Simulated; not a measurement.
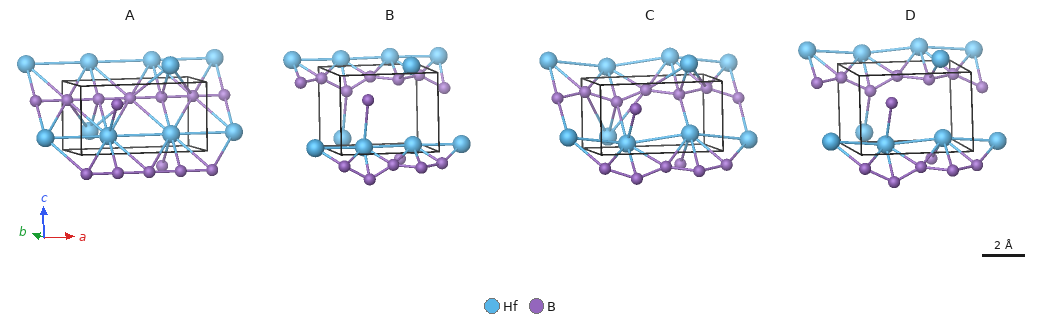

4 geometries from one relaxation of solid HfB₂ (a generated structure, set up in Ama2) (coarse preliminary run), in shuffled order. The picture is a ball-and-stick view of the cell of the calculation, seen slightly off an axis.

Theory: DFT PBE, scalar-relativistic, plane waves, PAW. Settings: plane-wave cutoff 420 eV; k-point mesh 4 × 4 × 4; occupations gaussian; smearing width 0.1 eV; no spin polarisation; cell and atoms relaxed; force threshold 0.04 eV/Å; at most 70 steps.

Put them in the order of the run, from the start to the converged end.

Answer. B, D, C, A. They are steps 0, 3, 7, 16, at +4002 meV per atom, +668 meV per atom, +134 meV per atom relative to the last. The largest moves relative to the cell, 0.76 Å, are those of Hf atoms. Largest moves by element: Hf 0.76 Å, B 0.61 Å. The volume changes by −2.4 %, with a 4.933 → 6.348 Å (+28.7 %), b = c 3.858 → 3.355 Å (−13.0 %), α 85.8° → 90.0°. Some distances before and after: B–Hf 4.622 → 2.854 Å, B–Hf 3.912 → 2.372 Å, B–Hf 1.719 → 2.854 Å, B–Hf 3.164 → 2.372 Å. New near contacts form, among them: B–Hf (3.16 → 2.37 Å), B–Hf (3.91 → 2.37 Å). Among the angles between lasting bonds that change: B–B–B 122.7° → 180.0°, B–B–B 133.2° → 180.0°, B–Hf–B 126.5° → 90.0°. The space group (tolerance 0.01 Å) goes from Ama2 (No. 40) to P4/mmm (No. 123). The energy falls by 4002 meV per atom in 14 accepted moves (16 points after the start). Largest force component: 29 eV/Å at the start, 0.00089 eV/Å at the end. Pressure: 125.97 GPa at the start and 0.00 GPa at the end. At 2 points the geometry stayed and the basis and grid were re-selected for the new cell (energy shift of 14.7 meV per atom at most each time).

Limits of the set-up: the k-point mesh may be coarse for a cell with partly filled bands.

Cost: a run of the PBE cell relaxation behind this (6 atoms in its input) needed 3.7 min of wall time on one thread of Arm Neoverse N1, with a peak memory of 0.34 GiB. The command was `dft run input.yaml --threads 1 --pin off --max-ram 2560MiB --backend cpu --events-out ev --progress --plain --runs-dir out`. The host was shared, so the time is rough. The program was a development build.
